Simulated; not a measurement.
System: Fe₃Co, space group Fm-3m (No. 225) (cell built by us, not taken from a database).

Starting cell:
```xyz
4
Lattice="0.0000 2.8477 2.8477 2.8477 0.0000 2.8477 2.8477 2.8477 0.0000" Properties=species:S:1:pos:R:3 pbc="T T T"
Fe    1.4238    1.4238    1.4238
Fe    4.2715    4.2715    4.2715
Fe    2.8477    2.8477    2.8477
Co    0.0000    0.0000    0.0000
```

One of the inputs:
```
crystal:
  lattice:
    - [0.0, 2.8476575366, 2.8476575366]
    - [2.8476575366, 0.0, 2.8476575366]
    - [2.8476575366, 2.8476575366, 0.0]
  atoms:
    - { symbol: Fe, position: [0.25, 0.25, 0.25], spin: 3.0 }
    - { symbol: Fe, position: [0.75, 0.75, 0.75], spin: 3.0 }
    - { symbol: Fe, position: [0.5, 0.5, 0.5], spin: 3.0 }
    - { symbol: Co, position: [0.0, 0.0, 0.0], spin: 2.0 }
basis:
  ecutwfc: 420
kpoints:
  mp_grid: { grid: [12, 12, 12] }
hamiltonian:
  xc: pbe
scf:
  occupations: { method: gaussian, width: 0.1 }
  lower_state_search: "off"
output:
  forces: true
  stress: true
  eigenvalues: true
  populations: true
magnetization:
  spin_polarized: true
relax:
  adjacent_minimum: "off"
  f_tol: 0.01
  max_steps: 60
  cell: { stress_tol: 0.05 }
```

Command:
```bash
dft run input.yaml --threads 1 --pin off --max-ram 2560MiB --backend cpu --events-out ev --progress --plain --runs-dir out
```

Calculation: several magnetic starts of one crystal ranked with cell and atoms relaxed in each order, signs over the magnetic atoms (u up, d down); plane-wave DFT of a periodic cell. Level: PBE.

cell charge 0 e; exact exchange fraction 0; potentials PAW default; wave cutoff 420 eV; k mesh 12x12x12; occupation rule Gaussian; occupation width 0.1 eV.

Predict the energy above the lowest of each magnetic start. The cases: non-magnetic; ferromagnetic.

Among these starts the lowest is ferromagnetic; non-magnetic is 516 meV/atom higher. The largest site moment, in μB, is 0.000 for non-magnetic and 2.647 for ferromagnetic. The final order is non-magnetic for non-magnetic and ferromagnetic for ferromagnetic.

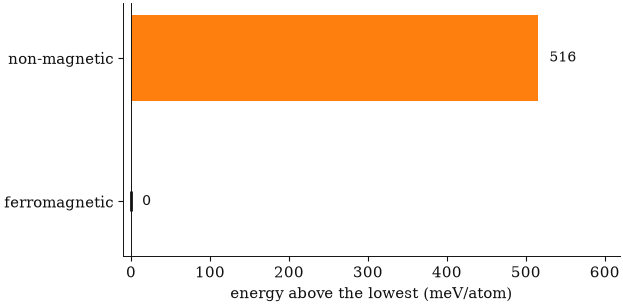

Run times: of two timed runs behind this (PBE cell relaxation; inputs of 4 atoms), the shorter took 29 s of wall time and the longer 37 s, on one thread of Arm Neoverse V2. The hosts were shared with other jobs. The program was a development build.
